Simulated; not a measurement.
# The black phosphorene bilayer (AB) under a gate, part 3 of 4

How does the black phosphorene bilayer (AB) take up charge from its gate?

Plane-wave DFT, PBE-D3(BJ), built-in PAW.

So far, potential beyond the upper barrier and gate, less the barrier, from the Fermi level (eV): step 3 (gated layer, added electrons 0, start network) 4.03; step 4 (gated layer, added electrons 1×10¹³ per cm², start atoms) 3.40.

## 7. Gated layer, added electrons -3×10¹³ per cm², start atoms

Input file input.yaml:

```yaml
crystal:
  lattice:
    - [4.3201100817, 0.0, 0.0]
    - [0.0, 3.3061794211, 0.0]
    - [0.0, 0.0, 44.9381342723]
  atoms:
    - { symbol: P, position: [0.0794160271, 0.0, 0.4194655676] }
    - { symbol: P, position: [0.4226889962, 0.5, 0.4194774003] }
    - { symbol: P, position: [0.9233986119, 0.0, 0.4671880254] }
    - { symbol: P, position: [0.5786526742, 0.5, 0.4672020784] }
    - { symbol: P, position: [0.0766013881, 0.5, 0.5328119746] }
    - { symbol: P, position: [0.4213473258, 0.0, 0.5327979216] }
    - { symbol: P, position: [0.9205839729, 0.5, 0.5805344324] }
    - { symbol: P, position: [0.5773110038, 0.0, 0.5805225997] }
  periodic: [true, true, false]
  symmetry: { detect: true }
total_charge: 0.042849
kpoints:
  mp_grid: { grid: [32, 44, 1] }
hamiltonian:
  xc: pbe
  dispersion: d3bj
scf:
  occupations: { method: fermi_dirac, width: 0.02585 }
  convergence: { dr2_threshold: 1.0e-10 }
output:
  forces: true
  eigenvalues: true
  write_potential: true
  write_density: true
  volumetric_format: npy
external_charges:
  - { charge: 0, barrier: 10, axis: 3, height: 28.588, sigma: 0.25 }
  - { charge: -0.042849, axis: 3, height: 30.088, sigma: 0.33 }
```

Started as:

```sh
$ dft run input.yaml --threads 8 --pin off --max-ram 12288MiB --backend cpu --events-out ev --progress --plain --runs-dir out
```

Numbers of over 12 decimals in the logs are rounded to 6 here.

The program printed:

```text
[...]
Crystal: 8 atoms, lattice volume = 641.854 Å³
Basis set: ecut = 420 eV, 12551 PW (Γ), exchange–correlation on 60×48×640 points (8 copies of the dense FFT grid, shifted against one another)
Bands: 28, of which v1, the nominal top of the filled ones, is band 20 counted from 1 (19 counted from 0)
Symmetry: 2 space group operations
k-points: 391 of 1408 (time reversal used)
[...]
--- Band table (eV; the first three rows and the last of 391) ---
  k-point 0: bands = [... 16 lower, -7.2981, -7.2734, -6.0152, -5.0191, -4.8819, -4.2630, -4.2020, -3.9346, ... 4 higher]
  k-point 1: bands = [... 16 lower, -7.3174, -7.2941, -6.0085, -5.0225, -4.8763, -4.2077, -4.1971, -3.8824, ... 4 higher]
  k-point 2: bands = [... 16 lower, -7.4401, -7.2822, -5.9922, -5.0357, -4.8597, -4.1825, -4.0460, -3.7297, ... 4 higher]
  k-point 390: bands = [... 16 lower, -7.1310, -7.1301, -7.0281, -7.0271, -3.1425, -3.1381, -3.0256, -3.0212, ... 4 higher]
[key lines of the parts left out:]
SCF converged after 12 iterations
Free energy (F): -6047.460231 eV
Fermi energy:    -5.216641 eV
```

It took 3.1 min on 8 threads of Arm Neoverse V1, shared host; peak memory 5.2 GiB.

Against the uncharged case this takes -1.86 V.

## 8. Gated layer, added electrons 10×10¹³ per cm²

input.yaml, the sections that differ from step 7:

```yaml
total_charge: -0.142831
kpoints:
  mp_grid: { grid: [32, 44, 1] }
  band_path:
    path:
      - [0, 0, 0]
      - [0.5, 0, 0]
      - [0.5, 0.5, 0]
      - [0, 0, 0]
      - [0, 0.5, 0]
      - [0.5, 0.5, 0]
    npoints: 16
output:
  forces: true
  eigenvalues: true
  dos: { projected: true, e_range: [-3, 3], de: 0.01 }
  write_potential: true
  write_density: true
  volumetric_format: npy
  elf: true
external_charges:
  - { charge: 0, barrier: 10, axis: 3, height: 28.588, sigma: 0.25 }
  - { charge: 0.142831, axis: 3, height: 30.088, sigma: 0.33 }
# crystal, hamiltonian, scf: as in step 7
```

The program printed:

```text
[...]
Crystal: 8 atoms, lattice volume = 641.854 Å³
Basis set: ecut = 420 eV, 12551 PW (Γ), exchange–correlation on 60×48×640 points (8 copies of the dense FFT grid, shifted against one another)
Bands: 29, of which v1, the nominal top of the filled ones, is band 20 counted from 1 (19 counted from 0)
Symmetry: 2 space group operations
k-points: 391 of 1408 (time reversal used)
[...]
--- Band table (eV; the first three rows and the last of 391) ---
  k-point 0: bands = [... 16 lower, -4.0654, -3.9563, -2.8015, -1.7687, -1.7429, -1.0255, -0.9817, -0.6457, ... 5 higher]
  k-point 1: bands = [... 16 lower, -4.0613, -3.9994, -2.7951, -1.7721, -1.7373, -0.9767, -0.9701, -0.5929, ... 5 higher]
  k-point 2: bands = [... 16 lower, -4.1190, -4.0493, -2.7797, -1.7847, -1.7207, -0.9616, -0.8087, -0.4384, ... 5 higher]
  k-point 390: bands = [... 16 lower, -3.9994, -3.9984, -3.7118, -3.7106, -0.0297, -0.0257, 0.2598, 0.2637, ... 5 higher]
[key lines of the parts left out:]
SCF converged after 12 iterations
Free energy (F): -6047.874914 eV
Fermi energy:    -1.454445 eV
```

Wall time 3.3 min (8 threads); peak memory 5.3 GiB.

Running mean over a fixed 2.7 Å (it still follows the layers) of the planar mean; beyond a gate it holds the 10 eV model barrier. The electron's electrostatic potential energy less the Fermi level by z:

```csv
z (Å),electron's electrostatic potential energy less the Fermi level (eV)
5.0,4.26
7.5,4.26
10.0,4.26
12.5,4.26
15.0,4.26
17.5,-0.678
20.0,-9.94
22.5,-3.85
25.0,-10.2
27.5,-0.516
30.0,9.12
32.5,8.65
35.0,8.65
37.5,8.65
40.0,8.65
```

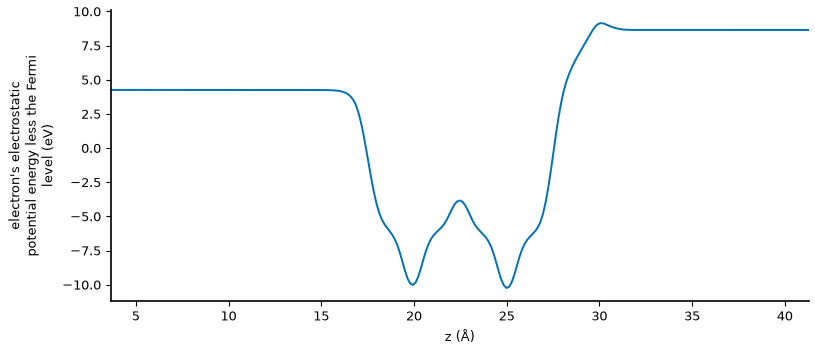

Electron's electrostatic potential energy less the Fermi level against z.

Against the uncharged case this takes +5.38 V.

## 9. Gated layer, added electrons -10×10¹³ per cm²

input.yaml, as its differences from that of step 8:

```diff
@@ -16,3 +16,3 @@
   symmetry: { detect: true }
-total_charge: -0.142831
+total_charge: 0.142831
 kpoints:
@@ -44,2 +44,2 @@
   - { charge: 0, barrier: 10, axis: 3, height: 28.588, sigma: 0.25 }
-  - { charge: 0.142831, axis: 3, height: 30.088, sigma: 0.33 }
+  - { charge: -0.142831, axis: 3, height: 30.088, sigma: 0.33 }
```

The program printed:

```text
[...]
Crystal: 8 atoms, lattice volume = 641.854 Å³
Basis set: ecut = 420 eV, 12551 PW (Γ), exchange–correlation on 60×48×640 points (8 copies of the dense FFT grid, shifted against one another)
Bands: 28, of which v1, the nominal top of the filled ones, is band 20 counted from 1 (19 counted from 0)
Symmetry: 2 space group operations
k-points: 391 of 1408 (time reversal used)
[...]
--- Band table (eV; the first three rows and the last of 391) ---
  k-point 0: bands = [... 16 lower, -9.0756, -9.0620, -7.8523, -6.8217, -6.7014, -6.1396, -5.9732, -5.7332, ... 4 higher]
  k-point 1: bands = [... 16 lower, -9.1047, -9.0716, -7.8456, -6.8250, -6.6959, -6.0846, -5.9683, -5.6809, ... 4 higher]
  k-point 2: bands = [... 16 lower, -9.2231, -9.0598, -7.8294, -6.8377, -6.6794, -5.9539, -5.9238, -5.5279, ... 4 higher]
  k-point 390: bands = [... 16 lower, -9.0386, -9.0379, -8.7502, -8.7493, -5.0426, -5.0381, -4.7391, -4.7347, ... 4 higher]
[key lines of the parts left out:]
SCF converged after 12 iterations
Free energy (F): -6046.690782 eV
Fermi energy:    -7.293507 eV
```

Run time: 3.3 min. Hardware: 8 threads; peak memory 5.2 GiB; 27 min of CPU time.

The density of states has structure finer than the step of the table below, so its rows give means over 0.25 eV, whole bins alone (the curve runs from -3 to 1.84 eV). Peaks (eV: height): -2.950: 5.19, -2.320: 4.90, -1.900: 5.99, -1.810: 5.93, -1.440: 7.32, -1.030: 5.33, 1.780: 4.73.

Density of states against energy, zero at the Fermi level; means over each step:

```csv
energy (eV),density of states (states/eV a cell)
-2.75,4.00
-2.50,3.51
-2.25,4.03
-2.00,3.85
-1.75,4.95
-1.50,5.25
-1.25,4.76
-1.00,4.27
-0.75,2.34
-0.50,1.86
-0.25,1.04
0.00,0.551
0.25,0.280
0.50,0.150
0.75,0.679
1.00,2.32
1.25,3.35
1.50,3.58
```

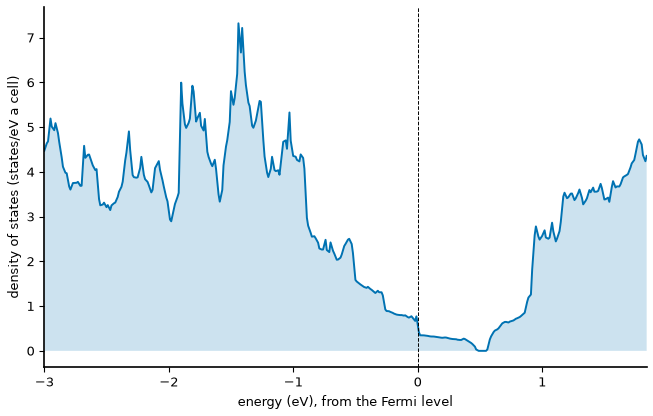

Density of states, plotted against energy.

Against the uncharged case this takes -5.86 V.

## 10. The series together

This step: plane-wave DFT, PBE-D3(BJ), built-in PAW; charging by gates.

The potential behind each gate is read from every run and counted from the uncharged case.

Voltage on the gate against the layer's Fermi level, from the uncharged case. The gate voltage by added electrons:

```csv
added electrons (10¹³ per cm²),gate voltage (V)
-10.00,-5.86
-3.00,-1.86
-1.00,-0.675
0.00,0
1.00,0.635
3.00,1.74
10.00,5.38
```

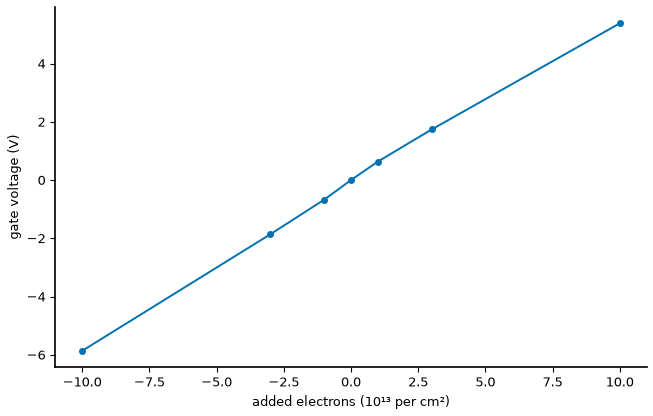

Gate voltage against added electrons.

Charge step over voltage step between neighbouring densities. The total capacitance by added electrons:

```csv
added electrons (10¹³ per cm²),total capacitance (µF/cm²)
-6.50,2.80
-2.00,2.70
-0.50,2.37
0.50,2.52
2.00,2.91
6.50,3.08
```

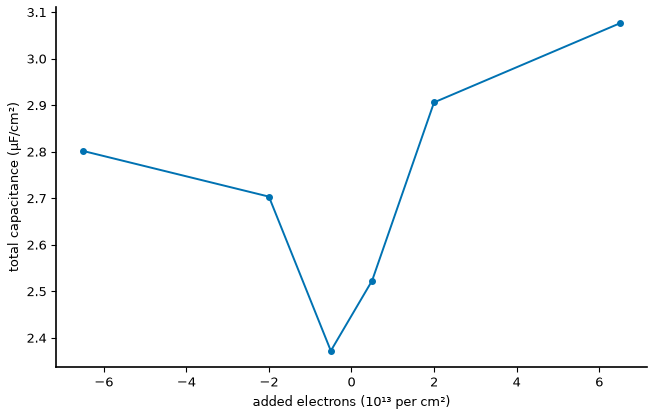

Total capacitance against added electrons.

Work function of the face away from the gate. Table of work function of the far face by added electrons:

```csv
added electrons (1e13 /cm²),work function of the far face (eV)
-10.00,4.69
-3.00,4.54
-1.00,4.47
0.00,4.35
1.00,4.27
3.00,4.26
10.00,4.26
```

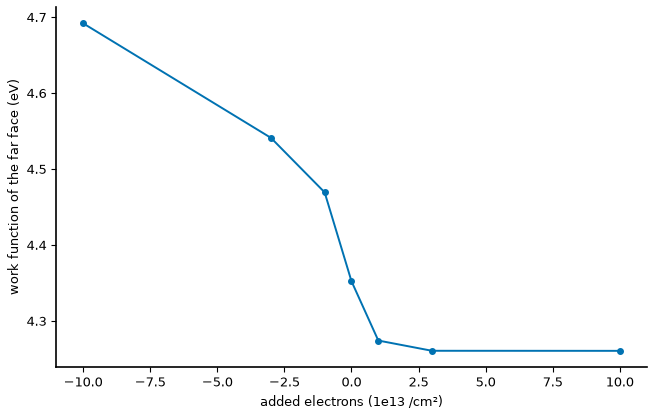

Work function of the far face against added electrons.

By hand: 10¹³ electrons per cm² are 0.001 e/Å², which by Gauss's law end a field of 0.181 V/Å. At 10×10¹³ holes per cm² the field towards a gate is 1.810 V/Å, which over the 4 Å from the outer atoms would drop 7.24 V; the run needs 5.86 V.

## 11. Relaxing the charged layer, added electrons -10×10¹³ per cm²

This step: plane-wave DFT, PBE-D3(BJ), built-in PAW.

The charged layer is pulled towards the gate and its bonds change, so the atoms are relaxed with one height held.

input.yaml, the sections that differ from step 9:

```yaml
kpoints:
  mp_grid: { grid: [12, 16, 1] }
scf:
  occupations: { method: fermi_dirac, width: 0.05 }
  convergence: { dr2_threshold: 1.0e-09 }
relax:
  f_tol: 0.003
  max_steps: 50
  constraints: [{ site: 4, fix: z }]
output:
  write_potential: true
  write_density: true
  volumetric_format: npy
# crystal, total_charge, hamiltonian, external_charges: as in step 9
```

The program printed:

```text
[...]
Crystal: 8 atoms, lattice volume = 641.854 Å³
Basis set: ecut = 420 eV, 12551 PW (Γ), exchange–correlation on 60×48×640 points (8 copies of the dense FFT grid, shifted against one another)
Bands: 28, of which v1, the nominal top of the filled ones, is band 20 counted from 1 (19 counted from 0)
Symmetry: 2 space group operations
k-points: 63 of 192 (time reversal used)
[...]
SCF iter   1: F=—  HF=-6047.027927 eV  |F-HF|=—  |Δ(HF+E_count)|=         —  Δρ=1.90e-2  dr2=1.65e0  ethr=3.10e-3  ⟨swp⟩=15.7  Hψ=18632  notcnv=0
[...]
SCF iter  11: F=-6046.691821 eV  HF=-6046.691821 eV  |F-HF|=1.52e-9  |Δ(HF+E_count)|=   6.74e-9  Δρ=1.46e-7  dr2=3.11e-10  ethr=2.51e-12  ⟨swp⟩=14.7  Hψ=17676  notcnv=0
SCF 1 converged in 11 iterations: F = -6046.691821 eV  dr2 = 3.11e-10
[...]
relax step   1: F+E_penalty+E_count = -6046.69182082 eV  Δ(F+E_penalty+E_count) = +0.000e0 eV  max|allowed force component| = 5.004e-2 eV/Å  Δτ_max = 0.0000 Å  (11 SCF iters, accepted)
[...]
SCF iter  10: F=-6046.687352 eV  HF=-6046.687352 eV  |F-HF|=1.57e-9  |Δ(HF+E_count)|=   5.12e-9  Δρ=2.64e-7  dr2=6.44e-10  ethr=2.51e-12  ⟨swp⟩=12.3  Hψ=19173  notcnv=0
SCF 2 converged in 10 iterations: F = -6046.687352 eV  dr2 = 6.44e-10
[...]
relax step   2: F+E_penalty+E_count = -6046.68735233 eV  Δ(F+E_penalty+E_count) = +4.468e-3 eV  max|allowed force component| = 7.277e-2 eV/Å  Δτ_max = 0.1306 Å  (10 SCF iters, rejected (line search))
SCF iter   1: F=—  HF=-6046.696947 eV  |F-HF|=—  |Δ(HF+E_count)|=         —  Δρ=3.24e-3  dr2=5.10e-2  ethr=1.36e-3  ⟨swp⟩=6.3  Hψ=7403  notcnv=0  defer=142
[...]
SCF iter  11: F=-6046.692816 eV  HF=-6046.692816 eV  |F-HF|=4.74e-10  |Δ(HF+E_count)|=  8.34e-10  Δρ=1.05e-7  dr2=6.00e-11  ethr=2.51e-12  ⟨swp⟩=13.6  Hψ=16573  notcnv=0
SCF 3 converged in 11 iterations: F = -6046.692816 eV  dr2 = 6.00e-11
[...]
relax step   3: F+E_penalty+E_count = -6046.69281600 eV  Δ(F+E_penalty+E_count) = -9.952e-4 eV  max|allowed force component| = 3.537e-2 eV/Å  Δτ_max = 0.0331 Å  (11 SCF iters, accepted)
[...]
relax step   4: F+E_penalty+E_count = -6046.69310746 eV  Δ(F+E_penalty+E_count) = -2.915e-4 eV  max|allowed force component| = 2.893e-2 eV/Å  Δτ_max = 0.0112 Å  (8 SCF iters, accepted)
[...]
relax step   5: F+E_penalty+E_count = -6046.69314872 eV  Δ(F+E_penalty+E_count) = -4.125e-5 eV  max|allowed force component| = 2.311e-2 eV/Å  Δτ_max = 0.0043 Å  (7 SCF iters, accepted)
SCF iter   1: F=—  HF=-6046.693144 eV  |F-HF|=—  |Δ(HF+E_count)|=         —  Δρ=3.98e-5  dr2=6.10e-6  ethr=1.89e-7  ⟨swp⟩=4.1  Hψ=5918  notcnv=0  defer=142
[...]
SCF iter   6: F=-6046.693177 eV  HF=-6046.693177 eV  |F-HF|=1.58e-9  |Δ(HF+E_count)|=  4.88e-10  Δρ=1.82e-7  dr2=2.44e-10  ethr=2.51e-12  ⟨swp⟩=15.0  Hψ=18425  notcnv=0
SCF 6 converged in 6 iterations: F = -6046.693177 eV  dr2 = 2.44e-10
relax step   6: F+E_penalty+E_count = -6046.69317690 eV  Δ(F+E_penalty+E_count) = -2.819e-5 eV  max|allowed force component| = 1.209e-3 eV/Å  Δτ_max = 0.0016 Å  (6 SCF iters, accepted)
[...]
the band table was solved once a step of the walk had ended and its energy, with any forces and stress, was formed, with the checks that follow a solve (15806 applications of the Hamiltonian). They found nothing against the state; the energy, forces and stress were not computed again (output.eigenvalues in the input reference)
SCF converged after 6 iterations
Free energy (F): -6046.693177 eV
[...]
Internal energy: -6046.688369 eV  (E = F + TS)
E sigma→0 (E₀):  -6046.690773 eV
Entropy (-TS):   -0.004807 eV (-0.601 meV/atom)
Fermi energy:    -7.261681 eV
[...]
--- Forces (eV/Å), atoms and charges each counted from 1 ---
  atom   1  P      0.00046412    -0.00000000    -0.00085060
  atom   2  P     -0.00075916     0.00000000    -0.00039823
  atom   3  P      0.00009219     0.00000000     0.00112846
  atom   4  P      0.00024418    -0.00000000     0.00019708
  atom   5  P      0.00016283    -0.00000000    -0.03077455
  atom   6  P     -0.00035314     0.00000000     0.00120863
  atom   7  P     -0.00013508     0.00000000     0.00046591
  atom   8  P      0.00028368    -0.00000000    -0.00026854
  external charge   1     0.00000000     0.00000000     0.15852967
  external charge   2     0.00000000     0.00000000    -0.12923608
  max |Σ_I F_I| component, the external charges' with the atoms': 1.73e-6 eV/Å
--- Band table (eV; the first three rows and the last of 63) ---
  k-point 0: bands = [... 16 lower, -9.0799, -9.0756, -7.8851, -6.8040, -6.6880, -6.1677, -5.9698, -5.7439, ... 4 higher]
  k-point 1: bands = [... 16 lower, -9.3645, -9.0501, -7.8453, -6.8407, -6.6471, -5.9348, -5.7662, -5.3645, ... 4 higher]
  k-point 2: bands = [... 16 lower, -9.5604, -8.9676, -7.8232, -7.0047, -6.5274, -5.8499, -4.9148, -4.7511, ... 4 higher]
  k-point 62: bands = [... 16 lower, -9.0512, -9.0508, -8.7669, -8.7646, -5.0433, -5.0427, -4.7398, -4.7387, ... 4 higher]
--- Relaxed structure (6 steps of the walk, 5 accepted, 0 SCFs on fresh bases) ---
  F+E_penalty+E_count = -6046.69317690 eV   max|allowed force component| = 1.209e-3 eV/Å
  cell:  # Å, volume = 641.8540 Å³
    - [4.3201100817, 0.0, 0.0]
    - [0.0, 3.3061794211, 0.0]
    - [0.0, 0.0, 44.9381342723]
  atoms:
    - { symbol: P, position: [0.078745, 0, 0.420344] }
    - { symbol: P, position: [0.421760, 0.500000, 0.420344] }
    - { symbol: P, position: [0.922525, 0, 0.468098] }
    - { symbol: P, position: [0.577970, 0.500000, 0.468100] }
    - { symbol: P, position: [0.077818, 0.500000, 0.5328119746] }
    - { symbol: P, position: [0.421640, 0, 0.532655] }
    - { symbol: P, position: [0.921562, 0.500000, 0.580508] }
    - { symbol: P, position: [0.577981, 0, 0.580384] }
```

Wall time 1.8 min (8 threads); peak memory 1.9 GiB.

Relaxation path:

```csv
step,energy less that of the first step (eV),largest force component (eV/Å)
1,0.0000,0.0500
2,0.0045,0.0728
3,-0.0010,0.0354
4,-0.0013,0.0289
5,-0.0013,0.0231
6,-0.0014,0.0012
```

Relaxation step 2 was tried and not accepted.

The run keeps the 2 symmetry operations that it works with, so distortions that break them were not tested.

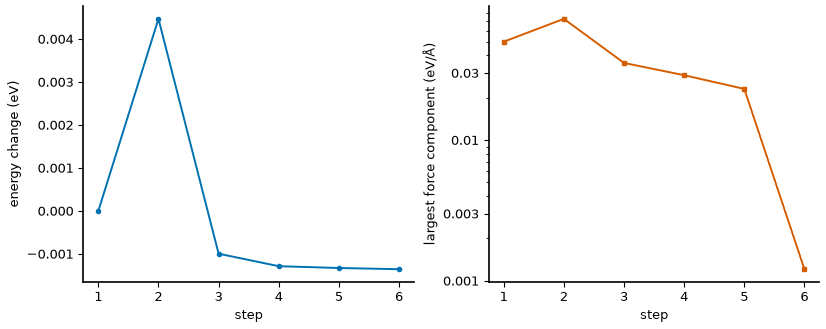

Energy and largest force along the relaxation.

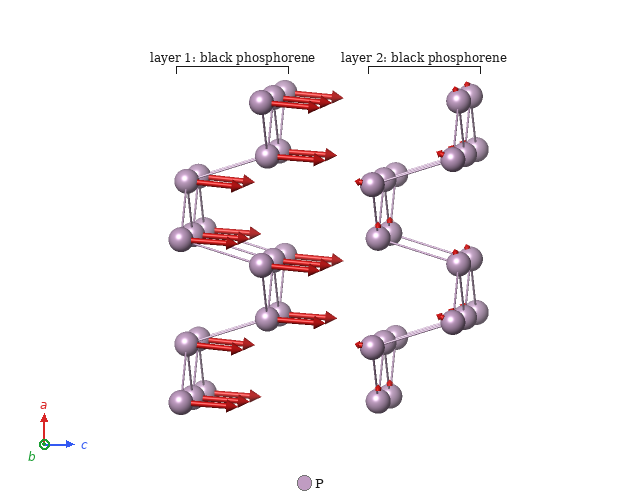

Displacements in the relaxation, exaggerated; the longest in the cell stands for 0.04 Å. 2×2×1 cells are drawn. Some periodic images of atoms are drawn too.

The atoms that moved most (Å):

```csv
atom,dx,dy,dz,length
P3,-0.004,0.000,0.041,0.041
P4,-0.003,0.000,0.040,0.040
P1,-0.003,0.000,0.039,0.040
P2,-0.004,0.000,0.039,0.039
P8,0.003,0.000,-0.006,0.007
P6,0.001,0.000,-0.006,0.007
P5,0.005,0.000,0.000,0.005
```

Final coordinates:

```
P
1.0
     4.32011    0.00000    0.00000
     0.00000    3.30618    0.00000
     0.00000    0.00000   44.93813
P
8
Cartesian
  0.3402 0.0000 18.8895
  1.8221 1.6531 18.8895
  3.9854 0.0000 21.0355
  2.4969 1.6531 21.0356
  0.3362 1.6531 23.9436
  1.8215 0.0000 23.9365
  3.9813 1.6531 26.0869
  2.4969 0.0000 26.0814
```

Numbers from this step:

- energy at zero smearing: -6046.6908 eV
- potential beyond the upper barrier and gate, less the barrier, from the Fermi level: 9.865 eV

The relaxation took 6 steps and lowered the energy by 0.0014 eV; the largest force on the free atoms ends at 0.0012 eV/Å.

(Part 3 of 4 ends here.)

[Logs are printed without paths, hosts, clocks, repeated set-up lines and the standing remarks that a program may print on its own settings, such as how far it seeks lower states.]

[Hosts, paths, dates, database ids (printed as entryN), source tags and the programs' standing remarks are cut or masked in the printed files.]

[Maps of the electrostatic potential energy from the program leave out the sawtooth potential of an applied field or a dipole correction, so their vacuum need not be flat; planar profiles and work functions include it.]
